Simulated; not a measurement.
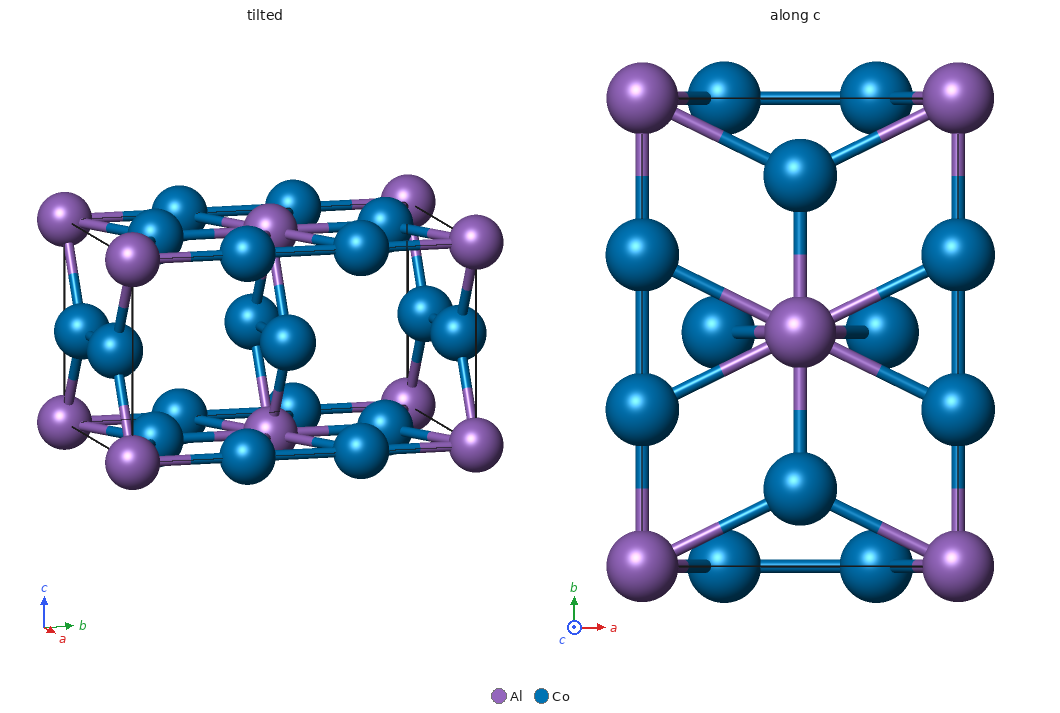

Ball-and-stick drawing of the structure, looking slightly off an axis and along the c axis. Atoms at the boundary of the conventional unit cell (the box) are drawn once for each face, edge or corner they touch. Cell: a = 4.70 Å, b = 6.96 Å, c = 4.01 Å, α = 90.00°, β = 90.00°, γ = 90.00°.

The initial geometry was a random cell made by a generator, so it need not be a real form of the compound. Earlier steps of the study may have refined or changed the cell and positions. It was the input of a calculation with the program.

**Describe the crystal.**

The stoichiometry is AlCo4. The symmetry is that of Cmmm (No. 65), on a base-centred orthorhombic lattice. One cell contains 2 Al, 8 Co, 10 atoms in all.

Electronic-structure method: DFT PBE, scalar-relativistic, plane waves, PAW. Parameters: a cutoff energy of 420 eV, k-points about 0.16 Å⁻¹ apart, Gaussian smearing of 0.1 eV, collinear spins.

**Which atoms carry magnetic moments in this run, and how do they order?**

The state reached is ferromagnetic. Sizes: Co 1.6 μB; net moment 6.0 μB in the run's cell of 5 atoms.

**What is the electronic character?**

No gap: in this calculation bands cross the Fermi level.

**What does a Bader analysis give?**

Al +1.65 e; Co -0.46 to -0.37 e.

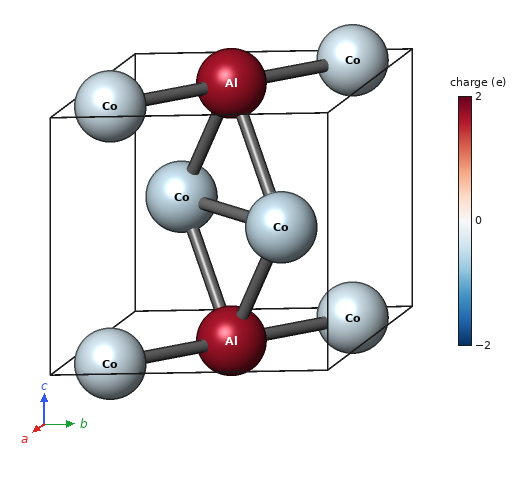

The atoms coloured by those charges. The run's cell of 5 atoms is drawn, so axes and origin can differ from the first picture.

**Can this geometry be taken as optimised?**

Yes. All forces vanish to within 0.01 eV/Å. The pressure is 0.0 GPa, close to zero.

Run time: the run behind this (5 atoms in its input, 3 SCF iterations) took 57 s (wall time) on 4 threads of Intel Xeon Platinum 8259CL (Skylake/Cascade Lake), with a peak memory of 1.1 GiB. The command was `dft run input.yaml --threads 4 --pin off --max-ram 8192MiB --backend cpu --events-out ev --progress --plain --runs-dir out`. The host was shared, and the program was a development build.
